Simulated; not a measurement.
# WS2: Wannier-function calculation

System: WS2 (P-3m1, 3 atoms in the cell).
Method: maximally localised Wannier functions of r2SCAN bands, plane waves, PAW, no spin polarisation.

The structure was built on a prototype by a generator. The geometry comes from this level: r2scan-rvv10. It belongs to a series of runs on one base structure; here: metal d and anion p. Figures and captions count atoms from 1; the log counts them from 0 in places.

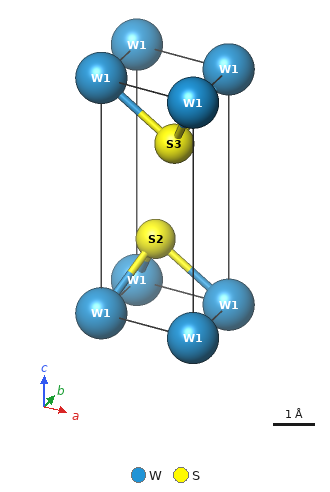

Figure 1. The input geometry (ball-and-stick view of the cell of the calculation, seen slightly off an axis; atoms are numbered from 1 in the order of the input). An atom can appear more than once, as a periodic image. Near neighbours in the periodic cell (some may lie outside the picture): W has 6 S at 2.42 Å; S has 3 W at 2.42 Å.

**Summary**

| quantity | value |
| --- | --- |
| outcome | converged |
| space group (tolerance 0.01 Å) | P-3m1 (164) |
| electrons treated | 26 |
| free energy | −12210.6891 eV |
| total spread of the Wannier functions | 21.593 Å² |
| Fermi energy | 11.646 eV |
| band gap | none (metallic) |
| hardware | 4 threads of Arm Neoverse V1, 24 GiB of memory available, shared host |
| wall time | 6.6 s (CPU time 24 s) |
| peak memory | 0.46 GiB |

**Notes**

The program warns: the eigensolver left some states unconverged. Spin–orbit coupling is left out, which matters for W.

**Input file**
```yaml
crystal:
  lattice:
    - [3.2287644061, 0.0, 0.0]
    - [-1.6143822031, 2.7961919985, 0.0]
    - [0.0, 0.0, 5.9936451124]
  atoms:
    - { symbol: W, position: [0.0, 0.0, 0.0] }
    - { symbol: S, position: [0.3333333333, 0.6666666667, 0.2566832689] }
    - { symbol: S, position: [0.6666666667, 0.3333333333, 0.7433167311] }
kpoints:
  mp_grid: { grid: [9, 9, 4] }
  band_path:
    path:
      - [[0.0, 0.0, 0.0], [0.5, -7.78812968605e-17, 9.429447082552e-33], [0.3333333333333, 0.3333333333333, 1.482527407846e-32], [0.0, 0.0, 0.0], [4.127543954437e-50, -5.797371017103e-50, 0.5], [0.5, -7.78812968605e-17, 0.5], [0.3333333333333, 0.3333333333333, 0.5], [4.127543954437e-50, -5.797371017103e-50, 0.5]]
      - [[0.5, -7.78812968605e-17, 0.5], [0.5, -7.78812968605e-17, 9.429447082552e-33]]
      - [[0.3333333333333, 0.3333333333333, 0.5], [0.3333333333333, 0.3333333333333, 1.482527407846e-32]]
    npoints: 10
hamiltonian:
  xc: r2scan
scf:
  occupations: { method: fermi_dirac, width: 0.02 }
  n_extra_bands: 6
output:
  forces: false
  stress: false
  eigenvalues: true
  wannier:
    kmesh: [6, 6, 4]
    projections: [{ species: W, l: d, shell: 5 }, { species: S, l: p, shell: 3 }]
    minimise: true
    write_hr: true
    conv_tol: 1.0e-08
    max_iter: 3000
  write_density: true
  write_potential: true
  elf: true
  volumetric_format: npy
```

**File wannier.win**
```
! dft wannier90 interface
! projections by site (counted from 0) and shell: 0 5D, 1 3P, 2 3P
! states of the run's bands (counted from 1): 7-15, combinations of 16-19
! their least projectability: 0.3489
num_bands = 11
num_wann  = 11
num_iter  = 2000
conv_tol = 1e-8
conv_window = 5
guiding_centres = true
write_hr = true

begin unit_cell_cart
Ang
       3.2287644060898524   2.8867628253703926e-11                      0.0
      -1.6143822030699262       2.7961919984943537                      0.0
                      0.0                      0.0             5.9936451124
end unit_cell_cart

begin atoms_frac
W                        0.0                      0.0                      0.0
S         0.3333333333333333       0.6666666666666666             0.2566832689
S         0.6666666666666666       0.3333333333333333             0.7433167311
end atoms_frac

mp_grid = 6 6 4
```

Launch command:
```bash
dft run input.yaml --threads 4 --pin off --max-ram 3686MiB --backend cpu --events-out ev --progress --plain --runs-dir out
```

**What the program printed**
```
scf.n_extra_bands = 6 over 13 filled bands (N_el = 26.0): the run solves 19 bands
Engine: dft, aarch64-unknown-linux-gnu
Pseudopotentials: kind: paw
Pseudopotential: W, paw, valence charge 14, recommended cutoff 500 eV (meta_gga), W.paw
Pseudopotential: S, paw, valence charge 6, recommended cutoff 500 eV (meta_gga), S.paw
Functional definition: r2SCAN
  parameter k0 = 0.174
  parameter k1 = 0.065
  parameter a1 = 4.9479
  exchange = r2scan_x(k0 = k0, k1 = k1, a1 = a1)
  correlation = r2scan_c
Crystal: 3 atoms, lattice volume = 54.112 Å³
Basis set: ecut = 500 eV, 1359 PW (Γ), exchange–correlation on 96×96×180 points (64 copies of the dense FFT grid, shifted against one another)
Bands: 19, of which v1, the nominal top of the filled ones, is band 13 counted from 1 (12 counted from 0)
Symmetry: 12 space group operations
Space group: P-3m1 (ITA 164), of the structure as read, at distance tolerance 3.8e-5 Å
k-points: 43 of 324
Non-local potential: W, projectors of the file, l = 0: 3, l = 1: 2, l = 2: 2, l = 3: 1
Non-local potential: S, projectors of the file, l = 0: 2, l = 1: 2, l = 2: 2
PAW form: soft (Blöchl's): semilocal exchange-correlation on the pseudo side does not see the compensation charge
PAW frozen core: W, regenerated for the run's functional (the file was generated under x = pbe(κ = 0.804, μ = 0.2195149727645171), c = pbe(β = 0.06672455060314922))
PAW frozen core: S, regenerated for the run's functional (the file was generated under x = pbe(κ = 0.804, μ = 0.2195149727645171), c = pbe(β = 0.06672455060314922))
PAW one-centre angular grid: W, 590 points (default); XC on 160 Gauss nodes
PAW one-centre angular grid: S, 302 points (default); XC on 160 Gauss nodes
Initial density: superposition of atomic densities (neutral atoms: chi_scale 0, normalization atom), corrected by the library's trained network
Initial wavefunctions: pseudopotential atomic-orbital guess
Functional: x = r2scan, c = r2scan; τ floored in thin density (d = 2e-4 eV/Å³)
SCF iter   1: F=—  HF=-12210.641312 eV  |F-HF|=—  |Δ(HF+E_count)|=         —  Δρ=6.36e-3  dr2=1.99e-2  dr2_τ=7.07e-2  ethr=1.77e-3  ⟨swp⟩=6.1  Hψ=4839  notcnv=0
preconditioner: auto → LDOS  [insulator: Δε(μ)=0.128 eV  Ē_g=10.491 eV  σ=0.020 eV  W_gap=0.90  n_scr=10 (ndim 8)  ℏωp=21.4 eV  f_vac=0.010  D(μ)=0.43/eV (n_scr^D=2)  ε∞_Penn≈5.2  β→1.0]
SCF iter   2: F=—  HF=-12210.693889 eV  |F-HF|=—  |Δ(HF+E_count)|=   5.26e-2  Δρ=3.61e-3  dr2=1.81e-2  dr2_τ=4.05e-4  ethr=7.65e-5  ⟨swp⟩=3.1  Hψ=1925  notcnv=0  defer=55
SCF iter   3: F=—  HF=-12210.689148 eV  |F-HF|=—  |Δ(HF+E_count)|=   4.74e-3  Δρ=1.38e-3  dr2=3.01e-3  dr2_τ=8.60e-5  ethr=6.96e-5  ⟨swp⟩=2.7  Hψ=1342  notcnv=0  defer=55
SCF iter   4: F=—  HF=-12210.689074 eV  |F-HF|=—  |Δ(HF+E_count)|=   7.42e-5  Δρ=6.45e-4  dr2=3.46e-4  dr2_τ=8.09e-5  ethr=1.16e-5  ⟨swp⟩=2.0  Hψ=1192  notcnv=0  defer=55
SCF iter   5: F=—  HF=-12210.689075 eV  |F-HF|=—  |Δ(HF+E_count)|=   4.71e-7  Δρ=1.43e-4  dr2=1.03e-5  dr2_τ=1.19e-6  ethr=1.33e-6  ⟨swp⟩=2.2  Hψ=1059  notcnv=0  defer=55
SCF iter   6: F=—  HF=-12210.689081 eV  |F-HF|=—  |Δ(HF+E_count)|=   6.21e-6  Δρ=4.35e-5  dr2=1.24e-6  dr2_τ=3.26e-8  ethr=3.95e-8  ⟨swp⟩=2.1  Hψ=1176  notcnv=0  defer=55
SCF iter   7: F=-12210.689082 eV  HF=-12210.689082 eV  |F-HF|=1.66e-8  |Δ(HF+E_count)|=   6.69e-7  Δρ=7.17e-6  dr2=2.41e-8  dr2_τ=2.35e-9  ethr=3.85e-10  ⟨swp⟩=5.9  Hψ=3032  notcnv=0
SCF 1 converged in 7 iterations: F = -12210.689082 eV  dr2 = 2.41e-8
  greatest PAW one-centre occupation: 0.999 electrons in one spin orbital (limit 2), on the W atom at site 0 (counted from 0), in its partial waves of l = 0
```

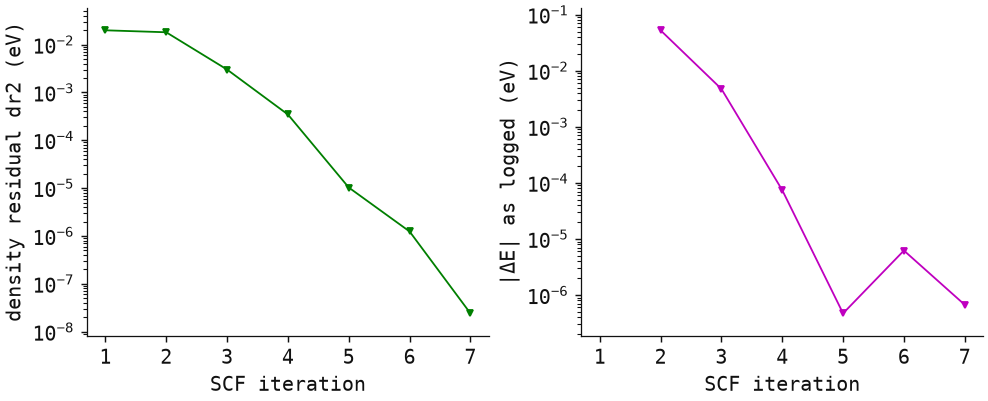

Figure 2. Convergence of the self-consistent field: density residual dr2 and size of the energy change against the SCF iteration. The residual falls at every step.

```
NSCF: frozen V_eff on 93 k-points
NSCF: frozen V_eff on 27 k-points
the Wannier pass solved 27 of the 144 points of its mesh, and has the states at the others by symmetry: states obtained by the crystal's operations at points that were solved too leave a residual of 2.14e-13 eV (read by the count's bands and the next), within 1.11e-5 eV
NSCF: frozen V_eff on 27 k-points
the Wannier pass solved 27 of the 144 points of its mesh, and has the states at the others by symmetry: states obtained by the crystal's operations at points that were solved too leave a residual of 4.08e-13 eV (read by the count's bands and the next), within 1.11e-5 eV
SCF converged after 7 iterations
Free energy (F): -12210.689082 eV
Harris-Foulkes:  -12210.689082 eV  (|F-HF|=1.66e-8)
Internal energy: -12210.688279 eV  (E = F + TS)
E sigma→0 (E₀):  -12210.688680 eV
Entropy (-TS):   -0.000803 eV (-0.268 meV/atom)
Fermi energy:    11.645535 eV
--- Per-component energies (eV) ---
  E_band       = -212.331850
  E_kinetic    = 666.057880
  E_local      = -1678.867436  (includes V_loc(G=0)·N_el)
  E_nonlocal   = 58.183605
  E_hartree    = 656.458472
  E_xc         = -432.745250
  E_vxc        = -449.200182  (∫ρ·V_xc dr)
  E_paw        = -9812.273678  (= ΣΔE_a)
  E_vpaw       = -143.674282  (= ΣTr[D̂ρ^β])
  E_aug_tail   = -0.000048  (compensation charges beyond the density's cutoff)
  E_vtau       = 22.255704  (kinetic-family band-sum trace: ∫τ·v_τ [+ j·A + Jᵃ·Aᵃ] dr)
  E_ewald      = -1666.694341
  E_core_change = -0.807482  (= ΣΔE_core)
  E_smearing   = -0.000803  (= −TS)
  E_closure    = -0.000000  (closes the sum)
  Σ components = -12210.689082   (vs F -12210.689082, Δ=0.00e0)
--- Band table (eV; the first three rows and the last of 43) ---
  k-point 0: bands = ["-65.2705", "-28.8229", "-28.8229", "-28.8004", "-4.7979", "-2.7542", "3.6319", "6.9610", "6.9610", "9.6500", "10.4640", "10.7055", "10.7055", "10.8606", "10.8606", "15.0772", "15.0772", "17.5986", "17.8833"]
  k-point 1: bands = ["-65.2705", "-28.8229", "-28.8229", "-28.8004", "-4.6738", "-2.9989", "4.1514", "6.9722", "6.9722", "8.3046", "10.6962", "10.6962", "10.7913", "10.7913", "11.3428", "15.2495", "15.2495", "17.5623", "18.6153"]
  k-point 2: bands = ["-65.2706", "-28.8229", "-28.8229", "-28.8005", "-4.5113", "-3.2727", "4.8813", "6.9836", "6.9836", "7.2165", "10.6884", "10.6884", "10.7235", "10.7235", "11.7389", "15.4274", "15.4274", "17.7162", "19.2751"]
  k-point 42: bands = ["-65.2533", "-29.0372", "-29.0372", "-28.7341", "-2.2657", "-2.2657", "5.2885", "5.2885", "5.3214", "7.0644", "7.2528", "7.2528", "12.0812", "12.0812", "12.3764", "16.0944", "16.0944", "19.3229", "19.3551"]
Wannier search: line search 1 of at most 3000: gauge-dependent spread (as the search counts it) 1.5737766 Å², largest recent change 3.6e-1 Å² and fall left 1.3e-3 Å² against conv_tol 1.0e-8 Å², 0 stops escaped
Wannier search: line search 100 of at most 3000: gauge-dependent spread (as the search counts it) 1.5022206 Å², largest recent change 7.5e-8 Å² and fall left 1.3e-8 Å² against conv_tol 1.0e-8 Å², 3 stops escaped
WARN: [file] 226 periodic images of 226 elements of H(R) lie 4.88e-4 to 1.95e-3 Å beyond their element's nearest image, near the 9.77e-4 Å window within which an element is shared among its images; whether they share it moves the interpolated H(k) by 3.6e-2 eV (Frobenius norm, root mean square over the Brillouin zone); at the model's own mesh points H(k) does not change
```

**File v_z.tsv**
```
# z_ang	v_es[eV]	v_tot[eV]
# format = dft-planar-average/11
# xc	r2scan
# density_cutoff_ev	2000
# datasets	W=:simpson_from_first_knot:soft:shift=0	S=:simpson_from_first_knot:soft:shift=0
# lattice	3.228764406	0.000000000	0.000000000
# lattice	-1.614382203	2.796191998	0.000000000
# lattice	0.000000000	0.000000000	5.993645112
# sites	3
# site	74	0.000000000	0.000000000	0.000000000
# site	16	-0.000000000	1.864127999	1.538468420
# site	16	1.614382203	0.932064000	4.455176692
0.000000	-6.550558e0	-2.203843e1
0.133192	-6.071004e0	-2.148168e1
0.266384	-4.698990e0	-1.988765e1
0.399576	-2.632797e0	-1.742654e1
0.532768	-1.985459e-1	-1.444139e1
0.665961	2.102552e0	-1.164201e1
0.799153	3.610805e0	-9.835125e0
0.932345	4.007396e0	-9.298997e0
1.065537	3.641313e0	-9.684262e0
1.198729	3.226402e0	-1.010006e1
1.331921	3.103038e0	-1.025344e1
1.465113	3.220152e0	-1.005123e1
1.598305	3.541151e0	-9.402378e0
1.731497	4.130586e0	-8.277809e0
1.864690	5.162046e0	-6.569136e0
1.997882	6.836820e0	-4.208341e0
2.131074	9.093250e0	-1.119123e0
2.264266	1.142306e1	2.084741e0
2.397458	1.324414e1	4.824034e0
2.530650	1.439431e1	6.857507e0
2.663842	1.509189e1	8.309676e0
2.797034	1.550086e1	9.304268e0
2.930226	1.568845e1	1.001130e1
3.063419	1.568845e1	1.001130e1
3.196611	1.550086e1	9.304268e0
3.329803	1.509189e1	8.309676e0
3.462995	1.439431e1	6.857507e0
3.596187	1.324414e1	4.824034e0
3.729379	1.142306e1	2.084741e0
3.862571	9.093250e0	-1.119123e0
3.995763	6.836820e0	-4.208341e0
4.128956	5.162046e0	-6.569136e0
4.262148	4.130586e0	-8.277809e0
4.395340	3.541151e0	-9.402378e0
4.528532	3.220152e0	-1.005123e1
4.661724	3.103038e0	-1.025344e1
4.794916	3.226402e0	-1.010006e1
4.928108	3.641313e0	-9.684262e0
5.061300	4.007396e0	-9.298997e0
5.194492	3.610805e0	-9.835125e0
5.327685	2.102552e0	-1.164201e1
5.460877	-1.985459e-1	-1.444139e1
5.594069	-2.632797e0	-1.742654e1
5.727261	-4.698990e0	-1.988765e1
5.860453	-6.071004e0	-2.148168e1
```

**File wannier.spreads.toml**
```
omega_i_ang2 = 20.09056201089288
omega_d_ang2 = 0.0068718943755165405
omega_od_ang2 = 1.4953483686455695
omega_total_ang2 = 21.59278227391397
least_projectability = 0.3488723212236009
b_vectors_match_mmn = true
n_iter = 111
converged = true
rejected_fitted_steps = 2

[[wannier]]
r = [-0.0000029442693406674896, 0.0000016088181661481353, -0.0000018845790351599152]
spread = 1.6168200532207468

[[wannier]]
r = [-0.000021062262509501637, 0.000014131409331186555, 0.00002783325433476968]
spread = 1.6191829835217317

[[wannier]]
r = [-0.0000004887643137864292, 0.00002526360247292129, -0.000028514393386107304]
spread = 1.6215299536249925

[[wannier]]
r = [1.6191710891057105, 0.946115026436412, 4.521401160698695]
spread = 1.7531732659665522

[[wannier]]
r = [-0.014572657561930671, 1.867130530175007, 1.4723217175631815]
spread = 1.7540004410211356

[[wannier]]
r = [0.014219371810236102, 1.866137747978342, 1.4723727551946562]
spread = 1.7547437755958226

[[wannier]]
r = [1.6053172636917112, 0.9207902206824607, 4.521195744367828]
spread = 1.7554939131933907

[[wannier]]
r = [0.00037188929445570735, 1.8596951942737991, 1.6357046017811743]
spread = 1.939786890994995

[[wannier]]
r = [1.618245319431125, 0.929372596818639, 4.357939088470437]
spread = 1.9398517529581625

[[wannier]]
r = [0.000001587701349200396, 0.000003782341898462124, -0.00002407925654577116]
spread = 2.9118356232291966

[[wannier]]
r = [-0.000002885506232400316, -0.000002363616524715177, 0.000026813404845871544]
spread = 2.9263636205870704

[[curvature_check]]
after_line_search = 13
omega_tilde_before_ang2 = 1.5199963405308121
krylov_steps = 37
lowest_ritz_value_ang2 = -0.07063596672381361
residual_ang2 = 1.3941776199974176e-18
settled = true
first_negative_step = 3
curvature_along_ang2 = -0.07063588637331578
angle_rad = 0.7720781781589552
omega_tilde_after_ang2 = 1.5028044408692744
outcome = "escaped"

[[curvature_check]]
after_line_search = 22
omega_tilde_before_ang2 = 1.5022301403403029
krylov_steps = 36
lowest_ritz_value_ang2 = -8.097141966231618e-5
residual_ang2 = 3.098330354984826e-13
settled = true
first_negative_step = 6
curvature_along_ang2 = -6.5200690351815e-5
angle_rad = 0.09663745506878323
omega_tilde_after_ang2 = 1.5022298508657796
outcome = "escaped"

[[curvature_check]]
after_line_search = 77
omega_tilde_before_ang2 = 1.5022222358573973
krylov_steps = 39
lowest_ritz_value_ang2 = -4.064462673517788e-5
residual_ang2 = 3.820231820799399e-15
settled = true
first_negative_step = 13
curvature_along_ang2 = -4.0644626735177935e-5
angle_rad = 0.07036087850118194
omega_tilde_after_ang2 = 1.5022218569653158
outcome = "escaped"

[[curvature_check]]
after_line_search = 111
omega_tilde_before_ang2 = 1.5022202630210861
krylov_steps = 38
lowest_ritz_value_ang2 = 2.061386752632787e-5
residual_ang2 = 2.6857705516359234e-13
settled = true
outcome = "no-negative-curvature"
```

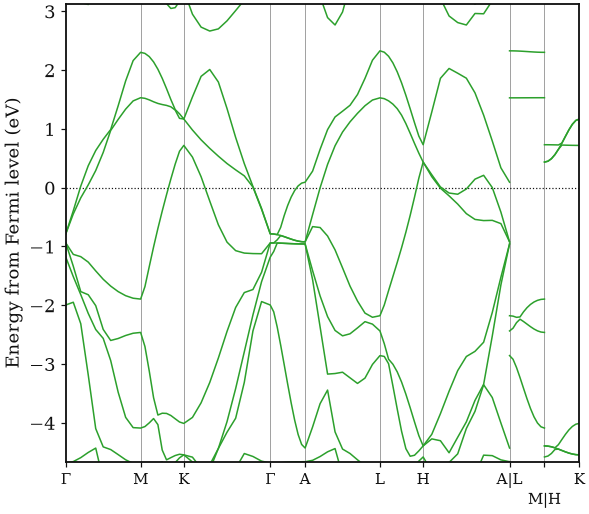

Figure 3. Band structure along Γ–M–K–Γ–A–L–H–A|L–M|H–K, with energies from the Fermi level. Bands cross the Fermi level: a metal at this level of theory.

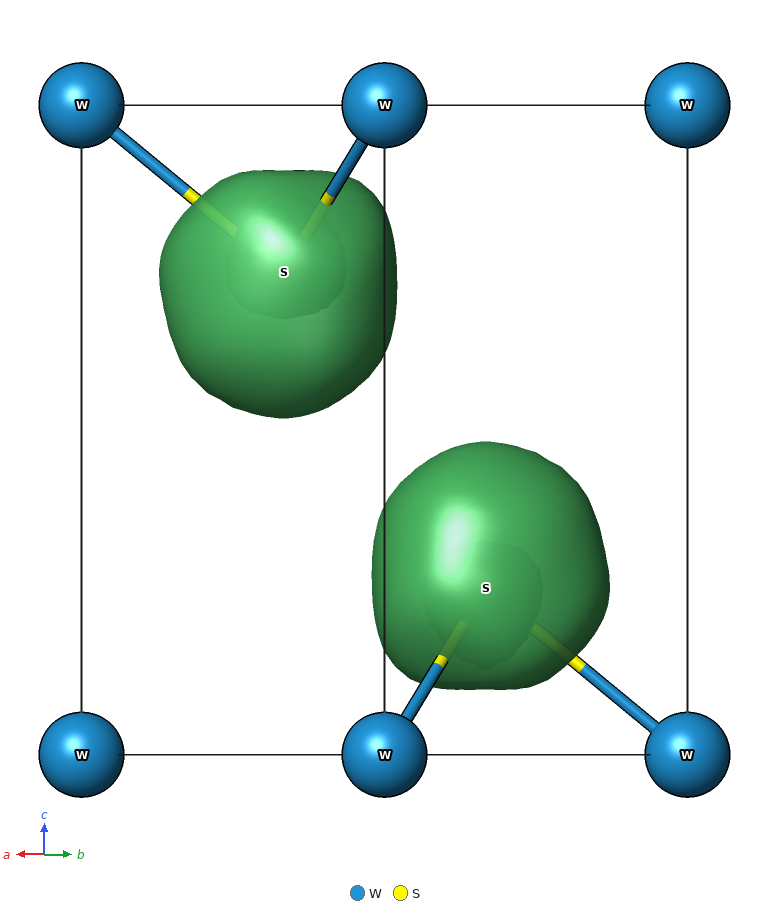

Figure 4. Isosurface of the ELF at 0.7 (green), seen along [110]. Only the valence region is drawn (cores and ρ < 0.01 e/Å³ removed). Sticks mark near contacts. The outline is the cell set on symmetry axes. Profiles from the grid: W–S (2.42 Å): the ELF is about 0.40 at the midpoint. In a PAW calculation such maps are meaningful between the atoms, not at the nuclei.

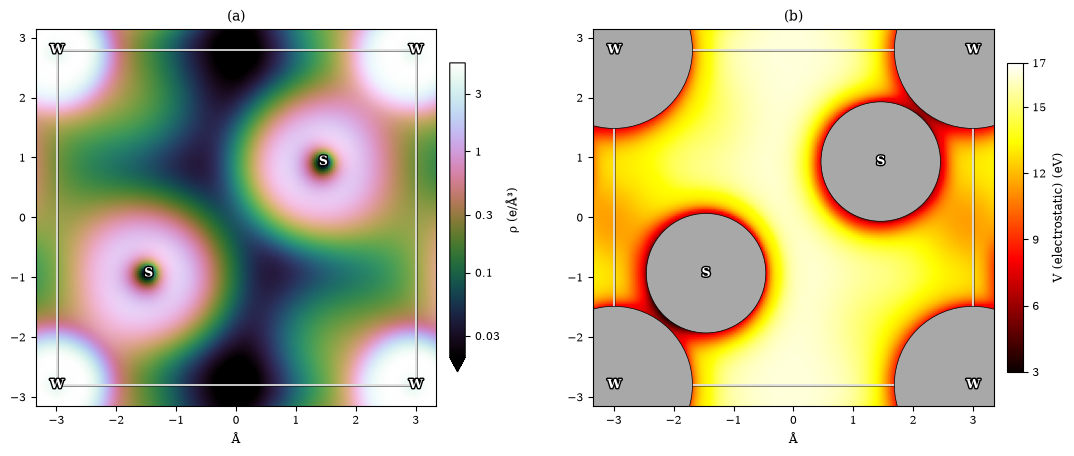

Figure 5. (a) valence pseudo-density; (b) electrostatic potential (local pseudopotential plus Hartree) felt by an electron on the (110) plane of the conventional cell. Grey discs, where drawn, cover atomic cores. Atoms in the plane: W and S. W–S (2.42 Å): the density is about 0.59 e/Å³ at the midpoint. Away from the nuclei the density in this plane falls to 0.01 e/Å³ at its lowest. Outside the cores the potential energy rises away from the atoms and is highest about 2.4 Å from the nearest atoms; outside the discs it spans about 12 eV, and its zero is arbitrary.
